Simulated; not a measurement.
System: Te.

Method: a formula put on the sites of a structure type, uncorrected energy per atom over the elements' standard states (H N O F Cl as gases), plane-wave PAW DFT, cell and atoms relaxed at 0 K and 0 GPa, spin start parallel or as listed, metals to 4 meV/atom. Level: PBEsol, no spin polarisation.

- wave cutoff: 420 eV

The names give the starting types; a cell can relax into another structure.

Describe the result: the energy above the element's standard state of each starting structure type. The cases: alpha-boron type; graphite type; simple hexagonal.

The lowest is alpha-boron type, at 0.153 eV/atom; the next, simple hexagonal, is 0.024 eV/atom higher. In rising order: alpha-boron type (0.153), simple hexagonal (0.177), graphite type (0.354), in eV/atom. The volume per atom, in Å³, is 32.43 for alpha-boron type, 35.42 for graphite type and 29.53 for simple hexagonal. The final space group number is 166 for alpha-boron type, 194 for graphite type and 191 for simple hexagonal.

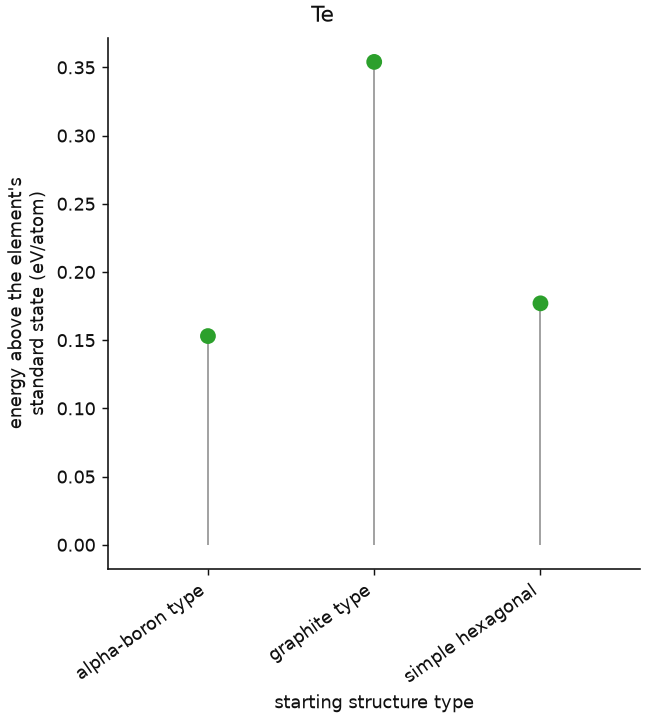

Timing: 3 timed runs behind this (PBEsol cell relaxation) needed 34 s to 3.8 min of wall time each, on one thread (processor not recorded). The program was a development build.
